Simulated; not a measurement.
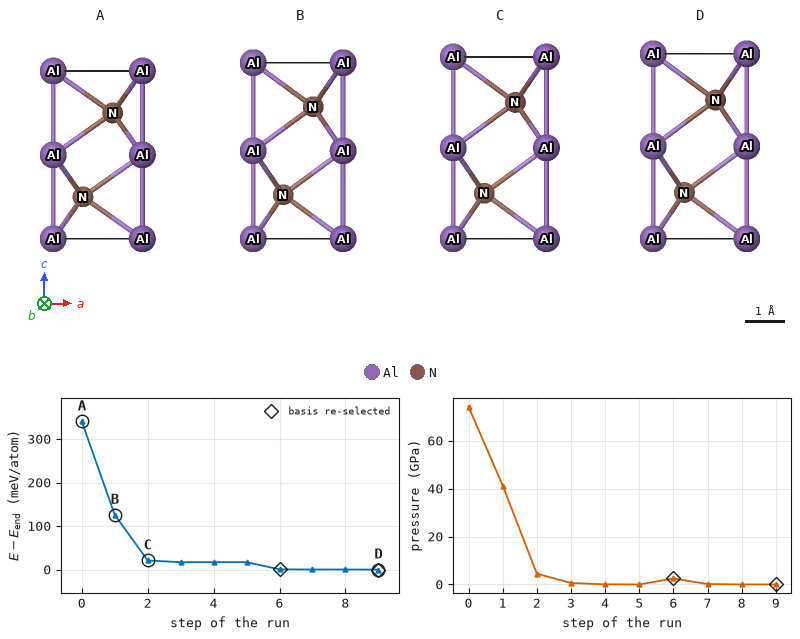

Frames of a relaxation of solid AlN (built on the NiAs type), marked on the history of the run. Style: ball-and-stick. Shown: the cell of the calculation, along the b axis.

Method: DFT, PBEsol, plane waves, PAW. (plane-wave cutoff 420 eV; k-point mesh 9 × 9 × 6; occupations fermi dirac; smearing width 0.03 eV; no spin polarisation; cell and atoms relaxed; force threshold 0.01 eV/Å; at most 120 steps)

Describe the path.

Answer. No atom moves by more than 0.005 Å relative to the cell. The drawn cell changes as follows: a = b 2.703 → 2.836 Å (+4.9 %), c 4.405 → 4.856 Å (+10.2 %); the volume changes by +21.4 %. Some distances before and after: Al–Al 2.203 → 2.428 Å, Al–N 1.910 → 2.038 Å. Among the angles between lasting bonds that change: Al–N–Al 70.4° → 73.1°. The space group stays P6_3/mmc (No. 194). Over 7 accepted moves (9 points after the start) the energy falls by 340 meV per atom. All forces vanish by symmetry, so only the cell relaxes. Pressure: 74.23 GPa at the start and 0.01 GPa at the end. The SCF was repeated twice at an unchanged geometry on a basis and grid sized afresh for the cell, which shifted the energy by 16.5 meV per atom at most. Energy changes below include the shifts from bases selected anew. From step 0 to 1: volume +6.8 %, energy −215 meV per atom. From step 1 to 2: volume +11.0 %, energy −105 meV per atom. From step 2 to 9: volume +2.4 %, energy −21.0 meV per atom.

Cost: the PBEsol relaxation behind this (4 atoms in its input) took 3.6 s (wall time) on 2 threads of AMD EPYC 7R13 (Zen 3), with a peak memory of 0.52 GiB. Command: `dft run input.yaml --threads 2 --pin off --max-ram 20275MiB --backend cpu --events-out ev --progress --plain --runs-dir out`. The host was shared, and the program was a development build.
